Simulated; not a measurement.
# GaAs: band-structure calculation (part 2 of 2)

GaAs (4 atoms in the cell); DFT, HSE06, plane waves, PAW, no spin polarisation; cutoff 420 eV, 6×6×4 k-mesh, fixed occupations. The structure was built on a prototype by a generator. The geometry comes from this level: r2SCAN (a point of a series of strains). It belongs to a series of runs on one base structure; here: uniaxial_z strain +2.5%.

Geometry of the input (Å; fractional positions):
```
3.9944  0.0000  0.0000
-1.9972  3.4592  0.0000
0.0000  0.0000  6.7492
Ga 0.3333  0.6667  0.0018
Ga 0.6667  0.3333  0.5018
As 0.3333  0.6667  0.3732
As 0.6667  0.3333  0.8732
```

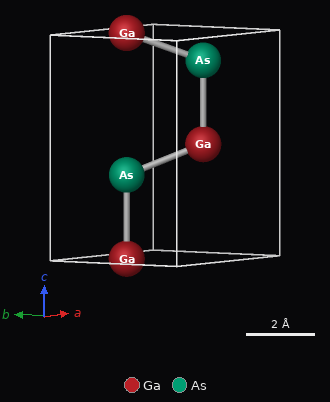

The input geometry (ball-and-stick view of the cell of the calculation, seen at an oblique angle).

### Log, continued
```
SCF iter   1: F=—  HF=-17283.127595 eV  |F-HF|=—  |Δ(HF+E_count)|=         —  Δρ=7.40e-5  dr2=5.35e-6  ethr=1.33e-6  ⟨swp⟩=3.0  Hψ=1601  notcnv=0
preconditioner: auto → none  [insulator: Δε(μ)=1.031 eV  Ē_g=16.583 eV  n_scr=22 (ndim 8)  ℏωp=23.1 eV  f_vac=0.084]
SCF iter   2: F=—  HF=-17283.127597 eV  |F-HF|=—  |Δ(HF+E_count)|=   2.12e-6  Δρ=3.13e-5  dr2=8.51e-7  ethr=7.15e-9  ⟨swp⟩=4.0  Hψ=2797  notcnv=0
SCF iter   3: F=—  HF=-17283.127599 eV  |F-HF|=—  |Δ(HF+E_count)|=   2.25e-6  Δρ=1.60e-5  dr2=3.06e-7  ethr=8.56e-10  ⟨swp⟩=4.1  Hψ=2281  notcnv=0
SCF iter   4: F=—  HF=-17283.127599 eV  |F-HF|=—  |Δ(HF+E_count)|=   7.60e-8  Δρ=1.38e-6  dr2=7.16e-9  ethr=4.73e-10  ⟨swp⟩=3.0  Hψ=1782  notcnv=0
SCF iter   5: F=—  HF=-17283.127599 eV  |F-HF|=—  |Δ(HF+E_count)|=   3.23e-8  Δρ=1.47e-6  dr2=3.81e-9  ethr=1.20e-12  ⟨swp⟩=5.1  Hψ=2957  notcnv=0  defer=4
SCF iter   6: F=—  HF=-17283.127599 eV  |F-HF|=—  |Δ(HF+E_count)|=   2.85e-9  Δρ=4.64e-7  dr2=4.22e-10  ethr=1.20e-12  ⟨swp⟩=4.0  Hψ=2253  notcnv=0
SCF iter   7: F=-17283.127599 eV  HF=-17283.127599 eV  |F-HF|=2.33e-10  |Δ(HF+E_count)|=   2.10e-9  Δρ=3.98e-7  dr2=1.21e-10  ethr=1.00e-12  ⟨swp⟩=4.7  Hψ=2503  notcnv=0
SCF 3 converged in 7 iterations: F = -17283.127599 eV  dr2 = 1.21e-10
  Residual-converged pass: ⟨swp⟩=2.0  Hψ=1212  notcnv=0  max |occ|·‖R‖ = 3.6e-7 eV (tolerance 4.0e-7 eV)  dr2=1.21e-10  dr2_onsite=5.60e-10  max |Δocc| = 0.0e0
hybrid outer 2: dexx = +2.975e-6 eV, tail = 7.67e-8 eV, Δε = 3.06e-3 eV (about 1.06e-4 eV left of the loop's levels), ΔF = 1.12e-3 eV/Å (tail 5.29e-4)
NSCF: frozen V_eff on 6 k-points
hybrid SCF converged: 2 outer / 14 inner (+5 warm-up), last move |dexx| = 2.98e-6 eV, tail = 7.67e-8 eV
Stability not checked: this state was not tested for a lower state beside it, because the functional holds exact exchange (a hybrid, or Hartree-Fock), whose exchange loop this test does not read (fock_operator; see scf.lower_state_search)
Free energy (F): -17283.127599 eV
Frozen-core exchange: fock
Harris-Foulkes:  -17283.127599 eV  (|F-HF|=2.33e-10)
Internal energy: -17283.127599 eV  (E = F + TS)
E sigma→0 (E₀):  -17283.127599 eV
Fermi energy:    7.516750 eV
--- Per-component energies (eV) ---
  E_band       = -795.474842
  E_kinetic    = 433.645570
  E_local      = -7942.715574  (includes V_loc(G=0)·N_el)
  E_nonlocal   = -489.290886
  E_hartree    = 4000.936225
  E_xc         = -237.975066
  E_vxc        = -218.975037  (∫ρ·V_xc dr)
  E_exx        = -218.526928  (= α·E_x^exact, valence–valence)
  E_paw        = -7492.822763  (= ΣΔE_a)
  E_vpaw       = -142.958513  (= ΣTr[D̂ρ^β])
  E_aug_tail   = -0.000236  (compensation charges beyond the density's cutoff)
  E_ewald      = -5335.081945
  E_core_change = -1.295996  (= ΣΔE_core)
  E_smearing   = -0.000000  (= −TS)
  E_closure    = 0.000000  (closes the sum)
  Σ components = -17283.127599   (vs F -17283.127599, Δ=0.00e0)
--- Forces (eV/Å), atoms counted from 1 ---
  atom   1  Ga    -0.00000000     0.00000000     0.00537714
  atom   2  Ga     0.00000000    -0.00000000     0.00537714
  atom   3  As    -0.00000000     0.00000000    -0.00537661
  atom   4  As     0.00000000    -0.00000000    -0.00537661
  max |Σ_I F_I| component: 1.06e-6 eV/Å
--- Stress (GPa, compression-positive) ---
        0.010979      -0.000000       0.000000
        0.000000       0.010979       0.000000
       -0.000000       0.000000      -3.426959
  P = ⅓ Tr σ = -1.1350 GPa (-11.350 kbar)
--- Band table (eV; the first three rows and the last of 21) ---
  k-point 0: bands = ["-31.1659", "-31.1656", "-31.1605", "-31.1605", "-31.1600", "-31.1600", "-31.1492", "-31.1492", "-31.1490", "-31.1490", "-10.0738", "-10.0338", "-10.0322", "-10.0322", "-10.0217", "-10.0217", "-9.9656", "-9.9656", "-9.9577", "-9.9577", "-6.3677", "-4.6625", "0.2907", "6.2835", "6.2835", "7.1662", "7.5167", "7.5167", "8.5489", "9.1006", "11.8344", "11.8344", "11.9563"]
  k-point 1: bands = ["-31.1659", "-31.1656", "-31.1604", "-31.1604", "-31.1601", "-31.1601", "-31.1492", "-31.1492", "-31.1490", "-31.1490", "-10.0680", "-10.0397", "-10.0308", "-10.0308", "-10.0234", "-10.0234", "-9.9642", "-9.9642", "-9.9586", "-9.9586", "-6.1903", "-5.0304", "1.0554", "5.2045", "6.4299", "6.4299", "7.2895", "7.2895", "9.2882", "9.9507", "12.0545", "12.0687", "12.0687"]
  k-point 2: bands = ["-31.1658", "-31.1658", "-31.1603", "-31.1603", "-31.1603", "-31.1603", "-31.1491", "-31.1491", "-31.1491", "-31.1491", "-10.0539", "-10.0539", "-10.0273", "-10.0273", "-10.0273", "-10.0273", "-9.9613", "-9.9613", "-9.9613", "-9.9613", "-5.6924", "-5.6924", "2.8807", "2.8807", "6.8217", "6.8217", "6.8217", "6.8217", "9.7895", "9.7895", "12.6540", "12.6540", "12.6540"]
  k-point 20: bands = ["-31.1651", "-31.1651", "-31.1603", "-31.1603", "-31.1602", "-31.1602", "-31.1486", "-31.1486", "-31.1485", "-31.1485", "-10.0925", "-10.0925", "-10.0102", "-10.0102", "-10.0052", "-10.0052", "-9.9633", "-9.9633", "-9.9633", "-9.9633", "-3.8887", "-3.8887", "0.3193", "0.3193", "3.4172", "3.4172", "5.5454", "5.5454", "10.0845", "10.0845", "12.7821", "12.7821", "14.8200"]
```

### File bands.tsv
```
# k_distance	band_0	band_1	band_2	band_3	band_4	band_5	band_6	band_7	band_8	band_9	band_10	band_11	band_12	band_13	band_14	band_15	band_16	band_17	band_18	band_19	band_20	band_21	band_22	band_23	band_24	band_25	band_26	band_27	band_28	band_29	band_30	band_31	band_32
# fermi_ev = 7.516750
# lock_threshold_ev = 1e-6
# [0, 0, 0] at k_distance = 0.000000
# [0.5, 0, 0] at k_distance = 0.908173
# [0.3333333333, 0.3333333333, 0] at k_distance = 1.432507
# [0, 0, 0.5] at k_distance = 2.579840
# [0.5, 0, 0.5] at k_distance = 3.488013
# [0.3333333333, 0.3333333333, 0.5] at k_distance = 4.012346
# levels_relative_to = fermi_ev
# free_energy_ev = -17283.127599
# largest_residual_norms_ev = 1.817e-4 1.761e-4 1.735e-4 1.929e-4 2.441e-4 2.734e-4 1.639e-4 2.102e-4 2.241e-4 2.067e-4 8.229e-4 7.794e-4 7.576e-4 8.031e-4 1.418e-3 1.445e-3 1.094e-3 1.492e-3 1.139e-3 1.362e-3 2.492e-4 3.274e-4 1.002e-3 5.773e-4 6.531e-4 8.962e-4 4.860e-4 8.994e-4 1.467e-3 8.795e-4 1.172e-3 1.624e-3 1.291e-3
0.000000	-38.682661	-38.682344	-38.677226	-38.677226	-38.676776	-38.676776	-38.665937	-38.665937	-38.665701	-38.665701	-17.590561	-17.550549	-17.548942	-17.548942	-17.538439	-17.538439	-17.482304	-17.482304	-17.474407	-17.474407	-13.884494	-12.179288	-7.226041	-1.233268	-1.233268	-0.350516	0.000000	0.000000	1.032171	1.583871	4.317630	4.317630	4.439504
0.908173	-38.681894	-38.681863	-38.677478	-38.677071	-38.677053	-38.676375	-38.665822	-38.665790	-38.664872	-38.664748	-17.621280	-17.601466	-17.533642	-17.532728	-17.516212	-17.511844	-17.492088	-17.484696	-17.474467	-17.467709	-12.060902	-11.264417	-7.386022	-6.318341	-4.372460	-2.821834	-2.547307	-1.337427	2.047056	2.899683	4.279726	5.328105	6.116950
1.432507	-38.681772	-38.681772	-38.677304	-38.677097	-38.677097	-38.676525	-38.665303	-38.665303	-38.665251	-38.665167	-17.610368	-17.610368	-17.538064	-17.519440	-17.519440	-17.518349	-17.483043	-17.481923	-17.481923	-17.474155	-11.449096	-11.449096	-6.764527	-6.764527	-4.797237	-3.241813	-3.241813	-3.094458	2.756304	5.386624	5.386624	7.177038	7.177038
2.579840	-38.682504	-38.682504	-38.677007	-38.677007	-38.677007	-38.677007	-38.665822	-38.665822	-38.665822	-38.665822	-17.570614	-17.570614	-17.544075	-17.544075	-17.544075	-17.544075	-17.478027	-17.478027	-17.478027	-17.478027	-13.209175	-13.209175	-4.636097	-4.636097	-0.695075	-0.695075	-0.695075	-0.695075	2.272796	2.272796	5.137211	5.137211	5.137211
3.488013	-38.681918	-38.681918	-38.677230	-38.677230	-38.676715	-38.676715	-38.665806	-38.665806	-38.664817	-38.664817	-17.610987	-17.610987	-17.524947	-17.524947	-17.524444	-17.524444	-17.485714	-17.485714	-17.471680	-17.471680	-11.674451	-11.674451	-7.221653	-7.221653	-2.442121	-2.442121	-2.191820	-2.191820	1.819264	1.819264	3.562657	3.562657	7.615479
4.012346	-38.681813	-38.681813	-38.677055	-38.677055	-38.676909	-38.676909	-38.665300	-38.665300	-38.665211	-38.665211	-17.609223	-17.609223	-17.526904	-17.526904	-17.521994	-17.521994	-17.480087	-17.480087	-17.480040	-17.480040	-11.405485	-11.405485	-7.197431	-7.197431	-4.099549	-4.099549	-1.971399	-1.971399	2.567764	2.567764	5.265301	5.265301	7.303273
```

### File rho_z.tsv
```
# z_ang	rho[e/angstrom^3]
# format = dft-planar-average/11
# lattice	3.994392427	0.000000000	0.000000000
# lattice	-1.997196213	3.459245314	0.000000000
# lattice	0.000000000	0.000000000	6.749180529
# sites	4
# site	31	-0.000000000	2.306163543	0.012113225
# site	31	1.997196213	1.153081771	3.386703489
# site	33	-0.000000000	2.306163543	2.518829474
# site	33	1.997196213	1.153081771	5.893419738
0.000000	1.399003e0
0.140608	1.181581e0
0.281216	7.376714e-1
0.421824	3.915945e-1
0.562432	2.193002e-1
0.703040	1.454412e-1
0.843648	1.110739e-1
0.984255	9.516301e-2
1.124863	9.048971e-2
1.265471	9.397551e-2
1.406079	1.045767e-1
1.546687	1.227721e-1
1.687295	1.511831e-1
1.827903	2.032943e-1
1.968511	3.139119e-1
2.109119	5.327175e-1
2.249727	8.665479e-1
2.390335	1.203470e0
2.530943	1.352055e0
2.671551	1.228181e0
2.812159	9.637251e-1
2.952766	7.966108e-1
3.093374	8.963273e-1
3.233982	1.211065e0
3.374590	1.399003e0
3.515198	1.181581e0
3.655806	7.376714e-1
3.796414	3.915945e-1
3.937022	2.193002e-1
4.077630	1.454412e-1
4.218238	1.110739e-1
4.358846	9.516301e-2
4.499454	9.048971e-2
4.640062	9.397551e-2
4.780670	1.045767e-1
4.921277	1.227721e-1
5.061885	1.511831e-1
5.202493	2.032943e-1
5.343101	3.139119e-1
5.483709	5.327175e-1
5.624317	8.665479e-1
5.764925	1.203470e0
5.905533	1.352055e0
6.046141	1.228181e0
6.186749	9.637251e-1
6.327357	7.966108e-1
6.467965	8.963273e-1
6.608573	1.211065e0
```

### File v_z.tsv
```
# z_ang	v_es[eV]	v_tot[eV]
# format = dft-planar-average/11
# xc	hse06
# density_cutoff_ev	1680
# datasets	Ga=:simpson_from_first_knot:soft:fock:shift=0	As=:simpson_from_first_knot:soft:fock:shift=0
# lattice	3.994392427	0.000000000	0.000000000
# lattice	-1.997196213	3.459245314	0.000000000
# lattice	0.000000000	0.000000000	6.749180529
# sites	4
# site	31	-0.000000000	2.306163543	0.012113225
# site	31	1.997196213	1.153081771	3.386703489
# site	33	-0.000000000	2.306163543	2.518829474
# site	33	1.997196213	1.153081771	5.893419738
0.000000	2.439454e0	-6.564679e0
0.140608	3.440783e0	-5.168797e0
0.281216	4.310786e0	-3.807231e0
0.421824	5.180827e0	-2.362824e0
0.562432	6.197247e0	-7.215261e-1
0.703040	7.376047e0	1.033038e0
0.843648	8.599293e0	2.651372e0
0.984255	9.577720e0	3.810171e0
1.124863	1.014294e1	4.376076e0
1.265471	1.035154e1	4.534321e0
1.406079	1.022486e1	4.343310e0
1.546687	9.649141e0	3.589294e0
1.687295	8.600590e0	2.197187e0
1.827903	7.457442e0	6.050935e-1
1.968511	6.656457e0	-6.935052e-1
2.109119	6.307894e0	-1.555703e0
2.249727	6.200407e0	-2.123501e0
2.390335	5.978555e0	-2.741067e0
2.530943	5.276501e0	-3.768310e0
2.671551	4.084280e0	-5.206548e0
2.812159	2.766685e0	-6.690060e0
2.952766	1.724646e0	-7.795415e0
3.093374	1.276785e0	-8.179079e0
3.233982	1.571493e0	-7.713142e0
3.374590	2.439454e0	-6.564679e0
3.515198	3.440783e0	-5.168797e0
3.655806	4.310786e0	-3.807231e0
3.796414	5.180827e0	-2.362824e0
3.937022	6.197247e0	-7.215261e-1
4.077630	7.376047e0	1.033038e0
4.218238	8.599293e0	2.651372e0
4.358846	9.577720e0	3.810171e0
4.499454	1.014294e1	4.376076e0
4.640062	1.035154e1	4.534321e0
4.780670	1.022486e1	4.343310e0
4.921277	9.649141e0	3.589294e0
5.061885	8.600590e0	2.197187e0
5.202493	7.457442e0	6.050935e-1
5.343101	6.656457e0	-6.935052e-1
5.483709	6.307894e0	-1.555703e0
5.624317	6.200407e0	-2.123501e0
5.764925	5.978555e0	-2.741067e0
5.905533	5.276501e0	-3.768310e0
6.046141	4.084280e0	-5.206548e0
6.186749	2.766685e0	-6.690060e0
6.327357	1.724646e0	-7.795415e0
6.467965	1.276785e0	-8.179079e0
6.608573	1.571493e0	-7.713142e0
```

### Results in brief

```json
{"quantity": "outcome", "value": "converged"}
{"quantity": "space group (tolerance 0.01 Å)", "value": "P6₃mc (186)"}
{"quantity": "electrons treated", "value": "56"}
{"quantity": "free energy", "value": "−17283.1276 eV"}
{"quantity": "Fermi energy", "value": "7.517 eV"}
{"quantity": "gap on the k-point mesh", "value": "1.03 eV"}
{"quantity": "pressure", "value": "−1.13 GPa"}
{"quantity": "largest force (length of the vector)", "value": "0.005 eV/Å"}
{"quantity": "hardware", "value": "2 threads of Intel Xeon @ 2.50GHz (Skylake/Cascade Lake), 64 GiB of memory available, shared host"}
{"quantity": "wall time", "value": "4.3 min (CPU time 8.2 min)"}
{"quantity": "peak memory", "value": "1.9 GiB"}
```

### Remarks

Warnings of the run: the exchange loop's threshold is looser than advised for the stress; the SCF threshold is looser than advised for the printed stress.
